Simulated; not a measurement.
InGa3N4

```
CELL_PARAMETERS angstrom
3.29411 0.00000 0.00000
0.00000 3.29411 0.00000
0.00000 0.00000 9.39751
ATOMIC_POSITIONS crystal
In 0.00000 0.00000 0.00000
Ga 0.50000 0.50000 0.26406
Ga 0.00000 0.00000 0.50000
Ga 0.50000 0.50000 0.73594
N 0.50000 0.00000 0.14742
N 0.00000 0.50000 0.38215
N 0.50000 0.00000 0.61785
N 0.00000 0.50000 0.85258
```

Space group P-4m2; a structure generated by program, which may or may not match a known phase.

Level of theory: DFT PBE, scalar-relativistic, plane waves, PAW.

The density is the valence pseudo-density of a PAW calculation; it isn't the true density close to the nuclei.

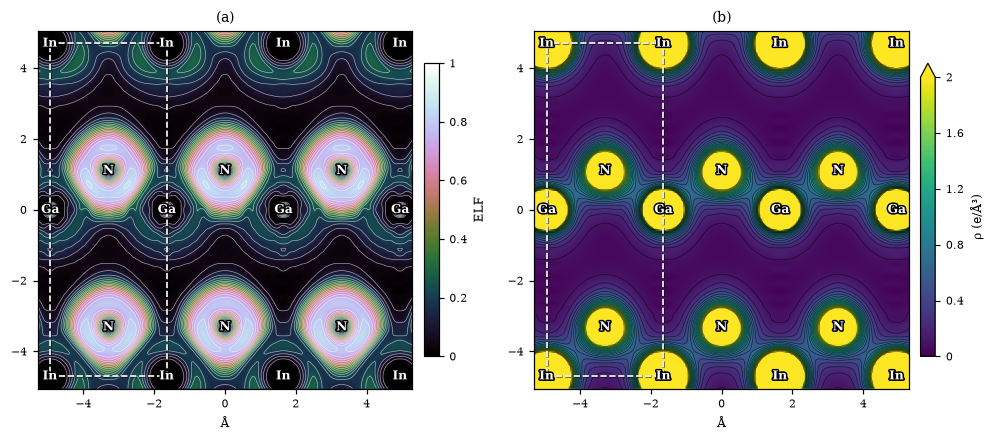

Figure 1. (a) ELF; (b) valence charge density (pseudo) on the (010) plane of the conventional cell.

**What does the map show?**

The section cuts through In, Ga and N sites. Ga–N (1.98 Å): ρ at the midpoint is about 0.69 e/Å³; the ELF peaks at about 0.85 in the valence shell of N, 0.7 Å from its nucleus, and is about 0.45 at the midpoint. In–N (2.15 Å): ρ at the midpoint is about 0.59 e/Å³; the ELF peaks at about 0.85 in the valence shell of N, 0.7 Å from its nucleus, and is about 0.25 at the midpoint; no localised pair shows between them. Between the atoms the lowest density in this plane is 0.009 e/Å³.

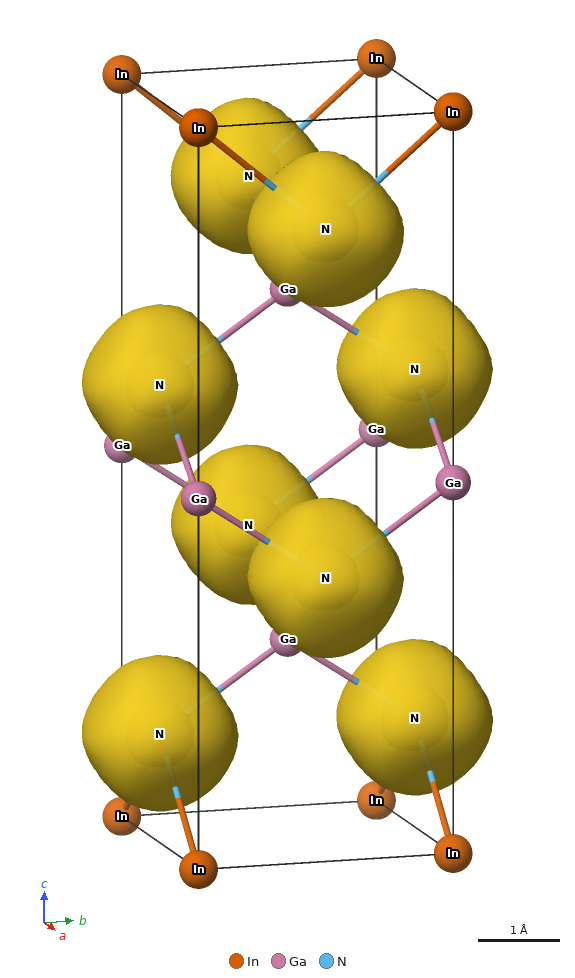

Figure 2. Isosurface of the ELF at 0.65 (yellow), seen slightly off an axis. Core shells and regions of very low density are left out. Sticks mark near contacts.

**What do the ELF domains correspond to?**

At this value the surface marks out four regions wrapped around N (the valence shell of each), counted in one cell of 8 atoms. Regions shared between cells count once.

**Metal or insulator at this level of theory?**

It is gapped, with a Kohn–Sham gap of 0.74 eV on the k-point mesh, an upper bound to the gap of this method.

**What Bader charges does the calculation give?**

Electrons move from In and Ga towards N. Bader charges: In +1.43, Ga +1.53 and N −1.51 e.

Run time: the PBE single point behind this (8 atoms in its input) took 27 s of wall time on 4 threads of Intel Xeon 6975P-C (Granite Rapids), with a peak memory of 0.8 GiB. The command was `dft run input.yaml --threads 4 --pin off --max-ram 8192MiB --backend cpu --events-out ev --progress --plain --runs-dir out`. The host was shared, so the time is rough. The program was a development build.
